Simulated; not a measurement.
Geometry relaxation, with input and output: Ge (part 1 of 2)

- system: Ge (P-6m2, 12 atoms in the cell)
- method: DFT PBE, scalar-relativistic, plane waves, PAW, no spin polarisation

The structure was made by a generator, so it may or may not be a known phase. Figures and captions count atoms from 1; the log counts them from 0 in places.

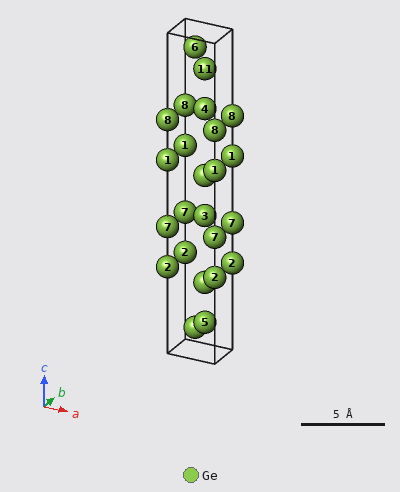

The input geometry (spheres-only view of the cell of the calculation, seen slightly off an axis; atoms are numbered from 1 in the order of the input).

The input
```yaml
crystal:
  lattice:
    - [4.0736524611, 0.0, 0.0]
    - [-2.0368262305, 3.5278865175, 0.0]
    - [0.0, 0.0, 19.9674053035]
  atoms:
    - { symbol: Ge, position: [0.0, 0.0, 0.6041832177] }
    - { symbol: Ge, position: [0.0, 0.0, 0.270493566] }
    - { symbol: Ge, position: [0.6666666667, 0.3333333333, 0.437408108] }
    - { symbol: Ge, position: [0.6666666667, 0.3333333333, 0.7710376685] }
    - { symbol: Ge, position: [0.6666666667, 0.3333333333, 0.1044579662] }
    - { symbol: Ge, position: [0.3333333333, 0.6666666667, 0.9370925863] }
    - { symbol: Ge, position: [0.0, 0.0, 0.3958167823] }
    - { symbol: Ge, position: [0.0, 0.0, 0.729506434] }
    - { symbol: Ge, position: [0.6666666667, 0.3333333333, 0.2289623315] }
    - { symbol: Ge, position: [0.6666666667, 0.3333333333, 0.562591892] }
    - { symbol: Ge, position: [0.6666666667, 0.3333333333, 0.8955420338] }
    - { symbol: Ge, position: [0.3333333333, 0.6666666667, 0.0629074137] }
basis:
  ecutwfc: 420
kpoints:
  mp_grid: { grid: [12, 12, 2] }
hamiltonian:
  xc: pbe
scf:
  occupations: { method: gaussian, width: 0.01 }
output:
  forces: true
  stress: true
  eigenvalues: true
  write_density: true
  write_potential: true
  elf: true
  volumetric_format: npy
relax:
  adjacent_minimum: "off"
  f_tol: 0.01
  max_steps: 80
  cell: { stress_tol: 0.05 }
```

Command:
```bash
dft run input.yaml --threads 1 --pin off --max-ram 2560MiB --backend cpu --events-out ev --progress --plain --runs-dir out
```

The program's output
```
Engine: dft, x86_64-unknown-linux-gnu
Pseudopotentials: kind: paw
Pseudopotential: Ge, paw, valence charge 14, recommended cutoff 420 eV (normal), Ge.paw
Functional definition: PBE
  parameter kappa = 0.804
  parameter beta = 0.06672455060314922
  exchange = pbe_x(kappa = kappa, mu = beta*pi^2/3)
  correlation = pbe_c(beta = beta)
Crystal: 12 atoms, lattice volume = 286.959 Å³
Basis set: ecut = 420 eV, 5539 PW (Γ), exchange–correlation on 60×60×270 points (8 copies of the dense FFT grid, shifted against one another)
Bands: 101, of which v1, the nominal top of the filled ones, is band 84 counted from 1 (83 counted from 0)
Symmetry: 12 space group operations
Space group: P-6m2 (ITA 187), of the structure as read, at distance tolerance 6.6e-5 Å
k-points: 38 of 288 (time reversal used)
Non-local potential: Ge, projectors of the file, l = 0: 2, l = 1: 2, l = 2: 3, l = 3: 1
PAW form: soft (Blöchl's): semilocal exchange-correlation on the pseudo side does not see the compensation charge
PAW one-centre angular grid: Ge, 590 points (default); XC on 64 Gauss nodes
Initial density: superposition of atomic densities (neutral atoms: chi_scale 0, normalization atom), corrected by the library's trained network
Initial wavefunctions: pseudopotential atomic-orbital guess
Functional: x = pbe(κ = 0.804, μ = 0.2195149727645171), c = pbe(β = 0.06672455060314922)
SCF iter   1: F=—  HF=-51539.668661 eV  |F-HF|=—  |Δ(HF+E_count)|=         —  Δρ=1.50e-3  dr2=1.02e-2  ethr=1.77e-3  ⟨swp⟩=6.2  Hψ=12831  notcnv=0  defer=36
preconditioner: auto → LDOS  [insulator: Δε(μ)=0.025 eV  Ē_g=22.276 eV  σ=0.010 eV  W_gap=0.86  n_scr=80 (ndim 8)  ℏωp=28.4 eV  f_vac=0.087  D(μ)=1.71/eV (n_scr^D=6)  ε∞_Penn≈2.6  β→1.0]
SCF iter   2: F=—  HF=-51539.667999 eV  |F-HF|=—  |Δ(HF+E_count)|=   6.62e-4  Δρ=1.24e-3  dr2=5.77e-3  ethr=6.06e-6  ⟨swp⟩=2.9  Hψ=8035  notcnv=0  defer=414
SCF iter   3: F=—  HF=-51539.664938 eV  |F-HF|=—  |Δ(HF+E_count)|=   3.06e-3  Δρ=2.35e-4  dr2=6.57e-4  ethr=3.43e-6  ⟨swp⟩=2.7  Hψ=6916  notcnv=0  defer=414
SCF iter   4: F=—  HF=-51539.664845 eV  |F-HF|=—  |Δ(HF+E_count)|=   9.30e-5  Δρ=9.00e-5  dr2=8.11e-5  ethr=3.91e-7  ⟨swp⟩=3.0  Hψ=6839  notcnv=0  defer=414
SCF iter   5: F=—  HF=-51539.664928 eV  |F-HF|=—  |Δ(HF+E_count)|=   8.35e-5  Δρ=3.39e-5  dr2=3.65e-6  ethr=4.83e-8  ⟨swp⟩=2.0  Hψ=6574  notcnv=0  defer=414
SCF iter   6: F=—  HF=-51539.664932 eV  |F-HF|=—  |Δ(HF+E_count)|=   3.71e-6  Δρ=8.79e-6  dr2=6.98e-7  ethr=2.17e-9  ⟨swp⟩=2.0  Hψ=4338  notcnv=0  defer=414
SCF iter   7: F=-51539.664932 eV  HF=-51539.664932 eV  |F-HF|=4.96e-8  |Δ(HF+E_count)|=   3.74e-8  Δρ=3.54e-6  dr2=5.70e-8  ethr=5.95e-11  ⟨swp⟩=10.9  Hψ=27763  notcnv=0
SCF 1 converged in 7 iterations: F = -51539.664932 eV  dr2 = 5.70e-8
  greatest PAW one-centre occupation: 0.998 electrons in one spin orbital (limit 2), on the Ge atom at site 6 (counted from 0), in its partial waves of l = 2
relax step   1: F+E_penalty+E_count = -51539.66493186 eV  Δ(F+E_penalty+E_count) = +0.000e0 eV  max|allowed force component| = 3.262e-2 eV/Å  Δτ_max = 0.0000 Å  P = -0.111 GPa  Ω = 286.959 Å³  (7 SCF iters, dr2 threshold 1.00e-7 eV, accepted)
Crystal: 12 atoms, lattice volume = 286.463 Å³
Basis set: ecut = 420 eV, 5575 PW (Γ), exchange–correlation on 60×60×270 points (8 copies of the dense FFT grid, shifted against one another)
Initial density: handed on by an earlier stage of this run
Initial wavefunctions: those handed on with the density
iter 1 solved again at ethr=5.79e-7 eV; its pass at ethr=3.10e-3 eV (dr2=9.72e-4 eV) is discarded
SCF iter   1: F=—  HF=-51539.666425 eV  |F-HF|=—  |Δ(HF+E_count)|=         —  Δρ=7.67e-4  dr2=1.29e-3  ethr=5.79e-7  ⟨swp⟩=3.9  Hψ=19340  notcnv=0
preconditioner: auto → LDOS  [insulator: Δε(μ)=0.016 eV  Ē_g=22.285 eV  σ=0.010 eV  W_gap=0.72  n_scr=80 (ndim 8)  ℏωp=28.4 eV  f_vac=0.079  D(μ)=0.79/eV (n_scr^D=4)  ε∞_Penn≈2.6  β→1.0]
SCF iter   2: F=—  HF=-51539.666247 eV  |F-HF|=—  |Δ(HF+E_count)|=   1.78e-4  Δρ=2.42e-4  dr2=5.30e-4  ethr=5.79e-7  ⟨swp⟩=2.3  Hψ=7323  notcnv=0
SCF iter   3: F=—  HF=-51539.666122 eV  |F-HF|=—  |Δ(HF+E_count)|=   1.25e-4  Δρ=8.71e-5  dr2=2.14e-4  ethr=3.15e-7  ⟨swp⟩=2.5  Hψ=7391  notcnv=0
SCF iter   4: F=—  HF=-51539.666188 eV  |F-HF|=—  |Δ(HF+E_count)|=   6.59e-5  Δρ=2.91e-5  dr2=5.56e-6  ethr=1.27e-7  ⟨swp⟩=2.0  Hψ=4195  notcnv=0
SCF iter   5: F=—  HF=-51539.666186 eV  |F-HF|=—  |Δ(HF+E_count)|=   1.20e-6  Δρ=9.37e-6  dr2=8.35e-7  ethr=3.31e-9  ⟨swp⟩=2.4  Hψ=6572  notcnv=0
SCF iter   6: F=-51539.666186 eV  HF=-51539.666186 eV  |F-HF|=6.48e-10  |Δ(HF+E_count)|=   1.28e-7  Δρ=2.92e-6  dr2=2.56e-8  ethr=1.96e-10  ⟨swp⟩=9.8  Hψ=23667  notcnv=0
SCF 2 converged in 6 iterations: F = -51539.666186 eV  dr2 = 2.56e-8
relax step   2: F+E_penalty+E_count = -51539.66618636 eV  Δ(F+E_penalty+E_count) = -1.254e-3 eV  max|allowed force component| = 5.157e-2 eV/Å  Δτ_max = 0.0134 Å  P = -0.031 GPa  Ω = 286.463 Å³  energy of the carried Pulay correction = +7.826e-5 eV  (6 SCF iters, dr2 threshold 3.30e-7 eV, accepted)
Crystal: 12 atoms, lattice volume = 286.458 Å³
Basis set: ecut = 420 eV, 5551 PW (Γ), exchange–correlation on 60×60×270 points (8 copies of the dense FFT grid, shifted against one another)
iter 1 solved again at ethr=1.27e-7 eV; its pass at ethr=3.10e-3 eV (dr2=2.13e-4 eV) is discarded
SCF iter   1: F=—  HF=-51539.668025 eV  |F-HF|=—  |Δ(HF+E_count)|=         —  Δρ=3.53e-4  dr2=2.74e-4  ethr=1.27e-7  ⟨swp⟩=4.1  Hψ=19055  notcnv=0
preconditioner: auto → LDOS  [insulator: Δε(μ)=0.050 eV  Ē_g=22.286 eV  σ=0.010 eV  W_gap=0.83  n_scr=80 (ndim 8)  ℏωp=28.4 eV  f_vac=0.079  D(μ)=1.60/eV (n_scr^D=6)  ε∞_Penn≈2.6  β→1.0]
SCF iter   2: F=—  HF=-51539.667973 eV  |F-HF|=—  |Δ(HF+E_count)|=   5.15e-5  Δρ=1.06e-4  dr2=9.52e-5  ethr=1.27e-7  ⟨swp⟩=2.9  Hψ=7207  notcnv=0
SCF iter   3: F=—  HF=-51539.668041 eV  |F-HF|=—  |Δ(HF+E_count)|=   6.77e-5  Δρ=2.72e-5  dr2=9.25e-6  ethr=5.67e-8  ⟨swp⟩=2.6  Hψ=6865  notcnv=0
SCF iter   4: F=—  HF=-51539.668040 eV  |F-HF|=—  |Δ(HF+E_count)|=   1.31e-6  Δρ=9.05e-6  dr2=9.67e-7  ethr=5.51e-9  ⟨swp⟩=2.0  Hψ=4546  notcnv=0
SCF iter   5: F=-51539.668039 eV  HF=-51539.668039 eV  |F-HF|=6.20e-8  |Δ(HF+E_count)|=   1.71e-7  Δρ=2.50e-6  dr2=7.71e-8  ethr=9.89e-11  ⟨swp⟩=9.5  Hψ=25140  notcnv=0
SCF 3 converged in 5 iterations: F = -51539.668039 eV  dr2 = 7.71e-8
  greatest PAW one-centre occupation: 0.998 electrons in one spin orbital (limit 2), on the Ge atom at site 0 (counted from 0), in its partial waves of l = 2
relax step   3: F+E_penalty+E_count = -51539.66803929 eV  Δ(F+E_penalty+E_count) = -1.853e-3 eV  max|allowed force component| = 9.240e-3 eV/Å  Δτ_max = 0.0057 Å  P = -0.018 GPa  Ω = 286.458 Å³  energy of the carried Pulay correction = +7.912e-5 eV  (5 SCF iters, dr2 threshold 1.66e-7 eV, accepted)
Initial wavefunctions: pseudopotential atomic-orbital guess (no wavefunctions were taken with the density)
iter 1 solved again at ethr=2.51e-7 eV; its pass at ethr=3.10e-3 eV (dr2=4.22e-4 eV) is discarded
SCF iter   1: F=—  HF=-51539.662890 eV  |F-HF|=—  |Δ(HF+E_count)|=         —  Δρ=2.51e-4  dr2=4.19e-6  ethr=2.51e-7  ⟨swp⟩=3.3  Hψ=22195  notcnv=0
preconditioner: auto → LDOS  [insulator: Δε(μ)=0.051 eV  Ē_g=22.286 eV  σ=0.010 eV  W_gap=0.82  n_scr=80 (ndim 8)  ℏωp=28.4 eV  f_vac=0.079  D(μ)=1.60/eV (n_scr^D=6)  ε∞_Penn≈2.6  β→1.0]
SCF iter   2: F=—  HF=-51539.667964 eV  |F-HF|=—  |Δ(HF+E_count)|=   5.07e-3  Δρ=9.53e-6  dr2=9.29e-7  ethr=2.49e-9  ⟨swp⟩=3.6  Hψ=7918  notcnv=0
SCF iter   3: F=—  HF=-51539.667964 eV  |F-HF|=—  |Δ(HF+E_count)|=   1.89e-7  Δρ=8.10e-6  dr2=9.55e-7  ethr=5.53e-10  ⟨swp⟩=2.0  Hψ=7031  notcnv=0
SCF iter   4: F=—  HF=-51539.667964 eV  |F-HF|=—  |Δ(HF+E_count)|=   3.32e-7  Δρ=1.57e-6  dr2=8.70e-9  ethr=5.53e-10  ⟨swp⟩=2.0  Hψ=4385  notcnv=0
SCF iter   5: F=—  HF=-51539.667964 eV  |F-HF|=—  |Δ(HF+E_count)|=   2.58e-8  Δρ=6.35e-7  dr2=1.62e-9  ethr=5.18e-12  ⟨swp⟩=2.0  Hψ=7031  notcnv=0
SCF iter   6: F=—  HF=-51539.667964 eV  |F-HF|=—  |Δ(HF+E_count)|=   4.61e-9  Δρ=1.55e-7  dr2=1.46e-10  ethr=1.00e-12  ⟨swp⟩=2.0  Hψ=7031  notcnv=0
SCF iter   7: F=-51539.667964 eV  HF=-51539.667964 eV  |F-HF|=1.46e-11  |Δ(HF+E_count)|=  4.07e-10  Δρ=5.27e-8  dr2=2.16e-11  ethr=1.00e-12  ⟨swp⟩=5.5  Hψ=14552  notcnv=0
SCF 4 converged in 7 iterations: F = -51539.667964 eV  dr2 = 2.16e-11
relax step   4: F+E_penalty+E_count = -51539.66796417 eV  Δ(F+E_penalty+E_count) = +7.512e-5 eV  max|allowed force component| = 9.224e-3 eV/Å  Δτ_max = 0.0000 Å  P = -0.018 GPa  Ω = 286.458 Å³  stress off target by 2.97e-2 GPa  SCF on the basis re-selected at this cell (its energy is not comparable with the rows above)  (7 SCF iters)
```

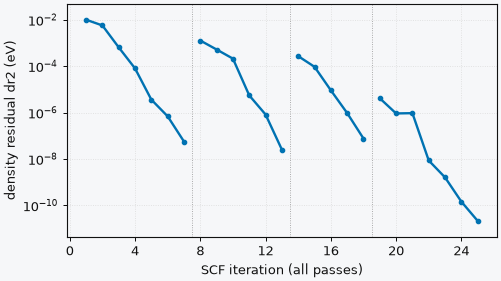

Convergence of the self-consistent field: density residual dr2 against the SCF iteration. The dotted lines part the SCF passes of the relaxation: geometry steps, rejected trials and re-solves on a re-selected basis. The passes take 7, 6, 5 and 7 iterations.

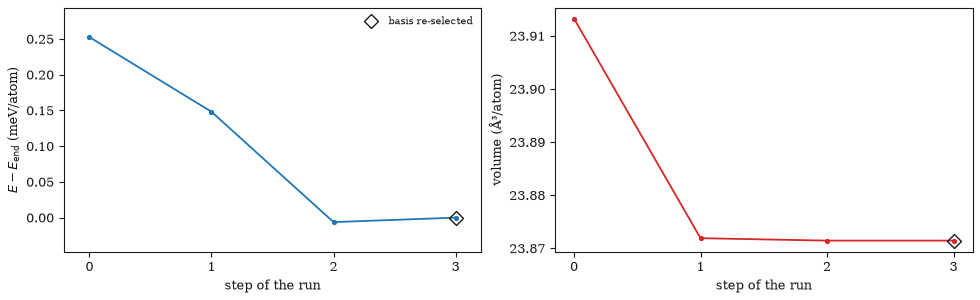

Progress of the relaxation, step by step (the first geometry is step 0 here and step 1 in the log). The largest moves relative to the cell, 0.008 Å, are those of Ge4 and Ge9. The volume changes by −0.2 %, with a = b 4.074 → 4.063 Å (−0.3 %), c 19.967 → 20.035 Å (+0.3 %). Among the contacts that change: Ge1–Ge8 2.502 → 2.509 Å. The space group stays P-6m2 (No. 187). After 2 geometry steps the energy has fallen by 0.3 meV per atom. The largest force component goes from 0.033 to 0.0092 eV/Å. The pressure goes from −0.11 to −0.02 GPa. A last SCF at the same geometry on a re-selected plane-wave basis shifts the energy by +0.0 meV per atom. (Atoms are counted from 1 in the order of the input.)

```
basis re-selected at this cell: Δ(F+E_penalty+E_count) = +7.512e-5 eV, ΔP = -0.000 GPa vs the last step (what re-selecting the basis moved, of the pressure what is left beyond the Pulay correction that the steps carried, after the strain that the cell walked since its last selection, with what the two solves' SCF thresholds leave and, on support functions, any second-order correction that the steps lacked; it is no measure of the basis error at this ecutwfc). This SCF's stress stands 2.97e-2 GPa from its target on what of the cell is left free (relax.cell.stress_tol is 5.00e-2 GPa) and its largest allowed force component is 9.22e-3 eV/Å (relax.f_tol is 1.00e-2 eV/Å): within both
SCF converged after 7 iterations
Free energy (F): -51539.667964 eV
Harris-Foulkes:  -51539.667964 eV  (|F-HF|=1.46e-11)
Internal energy: -51539.667884 eV  (E = F + TS)
E sigma→0 (E₀):  -51539.667924 eV
Entropy (-TS):   -0.000080 eV (-0.007 meV/atom)
Fermi energy:    7.864361 eV
--- Per-component energies (eV) ---
  E_band       = -1891.192586
  E_kinetic    = 1330.533736
  E_local      = -30129.121823  (includes V_loc(G=0)·N_el)
  E_nonlocal   = 5018.776355
  E_hartree    = 13205.269968
  E_xc         = -903.478691
  E_vxc        = -770.739205  (∫ρ·V_xc dr)
  E_paw        = -24236.256256  (= ΣΔE_a)
  E_vpaw       = -3751.185153  (= ΣTr[D̂ρ^β])
  E_aug_tail   = 0.003657  (compensation charges beyond the density's cutoff)
  E_ewald      = -15825.394831
  E_smearing   = -0.000080  (= −TS)
  E_closure    = -0.000000  (closes the sum)
  Σ components = -51539.667964   (vs F -51539.667964, Δ=0.00e0)
--- Forces (eV/Å), atoms counted from 1 ---
  atom   1  Ge     0.00000000     0.00000000    -0.00922437
  atom   2  Ge    -0.00000000     0.00000000    -0.00488701
  atom   3  Ge    -0.00000000     0.00000000    -0.00774131
  atom   4  Ge    -0.00000000    -0.00000000    -0.00412544
  atom   5  Ge     0.00000000     0.00000000     0.00067052
  atom   6  Ge     0.00000000     0.00000000     0.00093538
  atom   7  Ge     0.00000000     0.00000000     0.00922437
  atom   8  Ge    -0.00000000     0.00000000     0.00488701
  atom   9  Ge     0.00000000    -0.00000000     0.00412544
  atom  10  Ge    -0.00000000     0.00000000     0.00774131
  atom  11  Ge     0.00000000     0.00000000    -0.00067052
  atom  12  Ge     0.00000000     0.00000000    -0.00093538
  max |Σ_I F_I| component: 3.70e-17 eV/Å
--- Stress (GPa, compression-positive) ---
       -0.029685      -0.000000       0.000000
       -0.000000      -0.029685      -0.000000
        0.000000      -0.000000       0.005948
  P = ⅓ Tr σ = -0.0178 GPa (-0.178 kbar)
--- Band table (eV; the first three rows and the last of 38) ---
```

Cost: the PBE cell relaxation behind this (12 atoms in its input) took 6.8 min (wall time) on one thread of AMD EPYC 7B13 (Zen 3), with a peak memory of 1 GiB. The host was shared, and the program was a development build.
